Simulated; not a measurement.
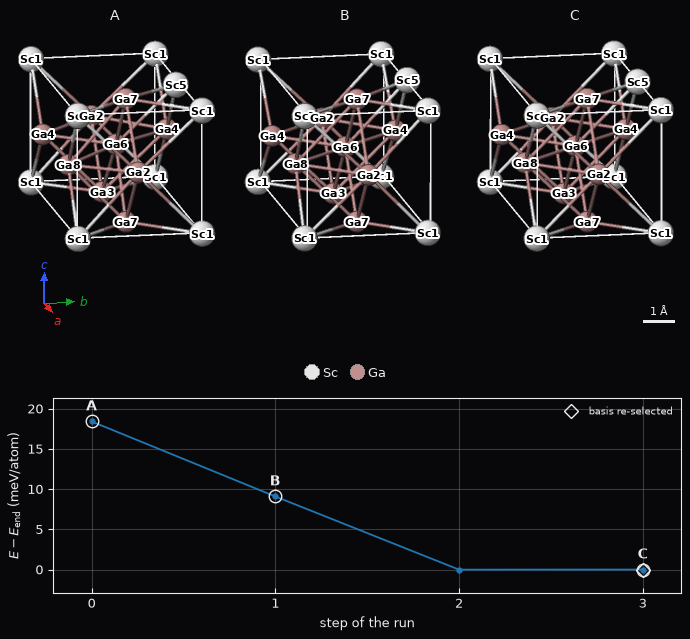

Frames of a relaxation of a crystal of ScGa3 (built on the AuCu3 type) (coarse preliminary run), marked on the history of the run. Style: ball-and-stick. Shown: the cell of the calculation, slightly off an axis.

Case: atoms moved at random (sigma 0.05 Å), then relaxed.

The calculation used an electronic-structure code, DFT PBE, scalar-relativistic, plane waves, PAW.

Input
```yaml
crystal:
  lattice:
    - [8.2479955342, 0.0, 0.0]
    - [0.0, 4.1239977671, 0.0]
    - [0.0, 0.0, 4.1239977671]
  atoms:
    - { symbol: Sc, position: [0.001986142, 0.0032746463, -0.005892805] }
    - { symbol: Ga, position: [0.0028232582, 0.488550981, 0.5137269222] }
    - { symbol: Ga, position: [0.2510703984, 0.4808994287, 0.0107860372] }
    - { symbol: Ga, position: [0.2468106041, 0.0055435549, 0.4956732694] }
    - { symbol: Sc, position: [0.5038314106, -0.0203023605, -0.0252199216] }
    - { symbol: Ga, position: [0.5044556212, 0.4972690568, 0.5128871981] }
    - { symbol: Ga, position: [0.7518102114, 0.4834337218, -0.0024350645] }
    - { symbol: Ga, position: [0.7569531942, 0.0192734119, 0.4821789287] }
basis:
  ecutwfc: 420
  ecutrho_ratio: 4
kpoints:
  mp_grid: { grid: [3, 6, 6] }
hamiltonian:
  xc: pbe
scf:
  occupations: { method: gaussian, width: 0.05 }
output:
  forces: true
  stress: true
  eigenvalues: true
relax:
  f_tol: 0.02
  max_steps: 80
  cell: { stress_tol: 0.2 }
```

Run as
```bash
dft run input.yaml --threads 2 --pin off --max-ram 2662MiB --backend cpu --events-out ev --progress --plain --runs-dir out
```

Question: Describe the path.

Answer: After 2 accepted moves (3 points after the start) the energy has fallen by 18.4 meV per atom. Largest force component: 0.74 eV/Å at the start, 0.013 eV/Å at the end. Pressure: 0.36 GPa at the start and −0.02 GPa at the end. At 1 point the geometry stayed and the basis and grid were re-selected for the new cell (energy shift of less than 0.05 meV per atom at most each time). Ga8 moves most relative to the cell: 0.12 Å roughly along [−1 −3 2]. By element the largest moves are Ga 0.12 Å, Sc 0.12 Å. The volume changes by −0.2 %, with a 8.248 → 8.245 Å (0.0 %), b 4.124 → 4.120 Å (−0.1 %), c 4.124 → 4.123 Å (0.0 %). Some distances before and after: Sc5–Ga6 3.079 → 2.915 Å, Sc5–Ga6 (another image) 2.754 → 2.915 Å, Ga7–Ga8 3.066 → 2.915 Å, Ga7–Ga8 (another image) 2.768 → 2.913 Å. The space group (tolerance 0.01 Å) goes from P1 (No. 1) to Pm-3m (No. 221). The run took 120 s on 2 threads of Arm Neoverse V2, on a shared host, peak memory 0.64 GiB. From step 0 to 1: Sc5 moves most (0.19 Å), volume −1.6 %, energy −9.3 meV per atom. From step 1 to 3: Sc5 moves most (0.08 Å), volume +1.4 %, energy −9.1 meV per atom.

```
step  E − E(0), meV/atom  largest force component, eV/Å  pressure, GPa  volume, Å³/atom                      note
   0                0.00                         0.7371           0.36           17.535                          
   1               -9.32                         0.7274           1.30           17.261                          
   2              -18.42                         0.0128          -0.02           17.508                          
   3              -18.41                         0.0126          -0.02           17.508  same geometry, new basis
```
